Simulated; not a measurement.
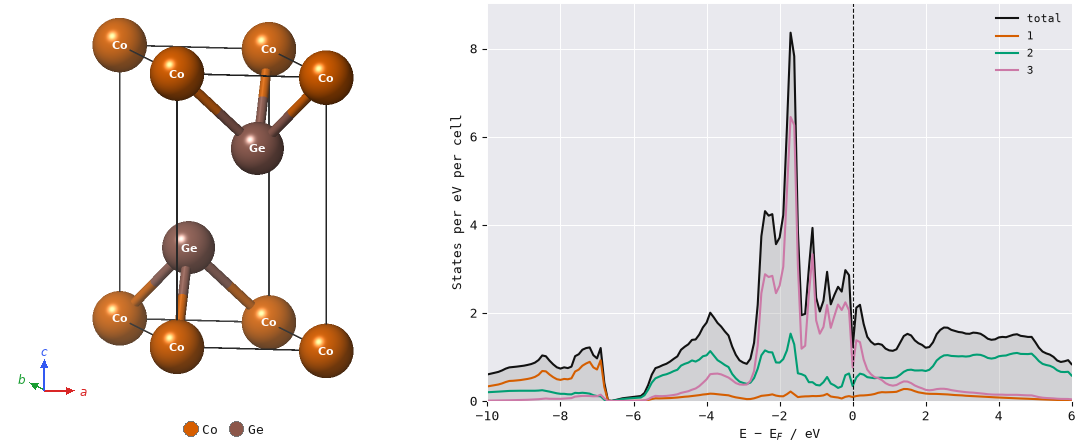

Density of states, beside the structure. Energies are counted from the Fermi level. The partial curves are projected on Löwdin-orthogonalised atomic shells.

The material is CoGe$_{2}$, space group P-3m1 (No. 164), 3 atoms in the cell.

Level of theory: DFT PBE, scalar-relativistic, plane waves, PAW, no spin polarisation, 18×18×8 k mesh, 420 eV cutoff.

**Assign each number in the legend. The candidates: Co 3d, Ge 4p, Ge 4s.**

1 is Ge 4s; 2 is Ge 4p; 3 is Co 3d.

**Metal or insulator, and how many states lie at the Fermi level?**

It is a metal. The density of states at the Fermi level isn't well fixed here: it changes fast, and within 0.3 eV it runs from 1.2 to 3 per eV and cell.

The run has no spin polarisation, so a magnetic state may lie lower. The structure is an invented one, so it need not be a known or stable phase.

Cost: the PBE single point behind this (3 atoms in its input) took 33 s (wall time) on one thread of AMD EPYC 9R45 (Zen 5), with a peak memory of 0.69 GiB. The host was shared, and the program was a development build.
